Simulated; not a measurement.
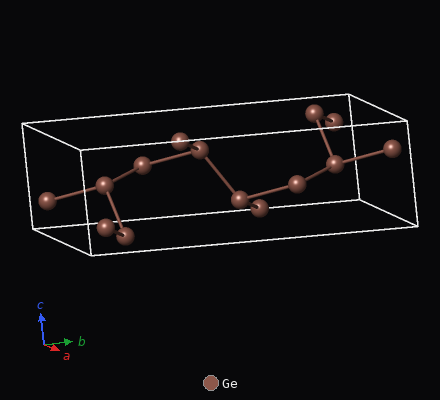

The structure; the drawing may span several cells.

Given this structure, the end point of a relaxation with the program, DFT PBE, scalar-relativistic, plane waves, PAW; the starting structure was generated, so it need not be a known form of this composition, written in its standard cell:

```
Ge
1.0
     5.47043    0.00000    0.00000
     0.00000   13.55196    0.00000
    -1.01661    0.00000    3.89643
Ge
12
Direct
  0.36046 0.17078 0.45507
  0.13954 0.32922 0.54493
  0.86046 0.32922 0.95507
  0.63954 0.17078 0.04493
  0.00000 0.05334 0.25000
  0.50000 0.44666 0.75000
  0.86046 0.67078 0.45507
  0.63954 0.82922 0.54493
  0.36046 0.82922 0.95507
  0.13954 0.67078 0.04493
  0.50000 0.55334 0.25000
  0.00000 0.94666 0.75000
```

What does the kinematic electron diffraction pattern along [10-1] look like at 200 kV (B = 1 Å²)?

The spots form a centred rectangular net whose two shortest vectors correspond to d = 6.78 Å and 2.76 Å, 78.3° apart. They are 0 2 0 and 1 1 1. The pattern has symmetry 2mm. The lattice centring (C) removes all reflections that break h + k = 2n; reflections such as 2 -2 2, 2 2 2, 3 -1 3 are allowed by the space group alone, but for these atoms absent or too weak to see.

Strongest reflections with d > 0.85 Å, one of each family (|F|² from tabulated Gaussian fits of the electron scattering factors, times a small damping for the curvature of the Ewald sphere):

```csv
hkl,d (Å),I (strongest = 100)
1 5 1,1.953,100
0 8 0,1.694,60
0 6 0,2.259,54
1 1 1,2.758,54
2 0 2,1.408,42
1 3 1,2.390,25
```

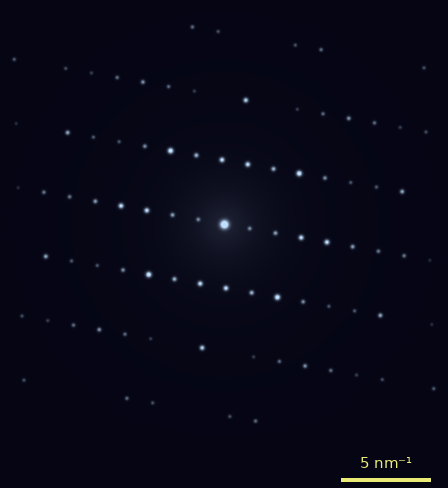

Calculated pattern, seen from the source side with [10-1] pointing towards the source.

Timing: the PBE cell relaxation behind this (6 atoms in its input) took 37 s (wall time) on 4 threads (processor not recorded). The program was a development build.
